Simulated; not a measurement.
```yaml
crystal:
  lattice:
    - [3.18077, 0.00000, 0.00000]
    - [0.00000, 3.18077, 0.00000]
    - [0.00000, 0.00000, 3.18077]
  atoms:
    - { symbol: Pb, position: [0.00000, 0.00000, 0.00000] }
```

Space group Pm-3m; set up as Pb, simple cubic; a generated structure, not necessarily the stable one; a base cell at its own volume.

Theory: DFT, PBEsol, plane waves (420 eV) with PAW, scalar-relativistic.

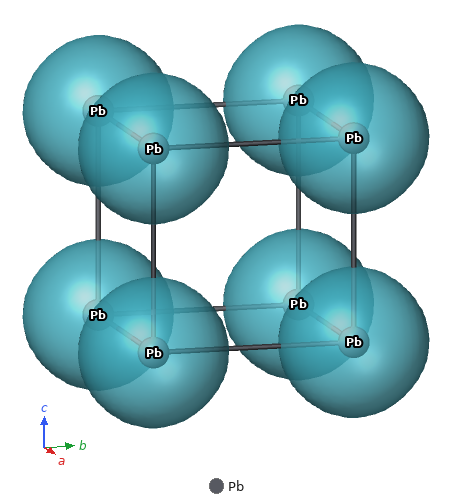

Pb. Isosurface of the valence charge density (pseudo) at 0.4 e/Å³ (cyan), seen slightly off an axis. Sticks mark near contacts.

Core electrons are frozen (PAW), and the valence fields are smoothed inside the atomic spheres.

### What does this surface tell about the bonding?

At this value the density breaks into separate islands; it holds about 75 % of the electrons treated as valence (semicore included). It bridges none of the near contacts. It is pinched off along the shortest Pb–Pb (3.18 Å) contacts. On the grid the lowest density along these lines, outside the cores, is 0.2 e/Å³ (Pb–Pb, 3.18 Å).

### Does the calculation make it a metal, or give it a gap?

It is metallic or semimetallic at this level of theory: no gap opens.

The PBEsol equation of state behind this needed 1.6 s of wall time on 2 threads of Arm Neoverse V2. The host was shared with other jobs. The program was a development build.
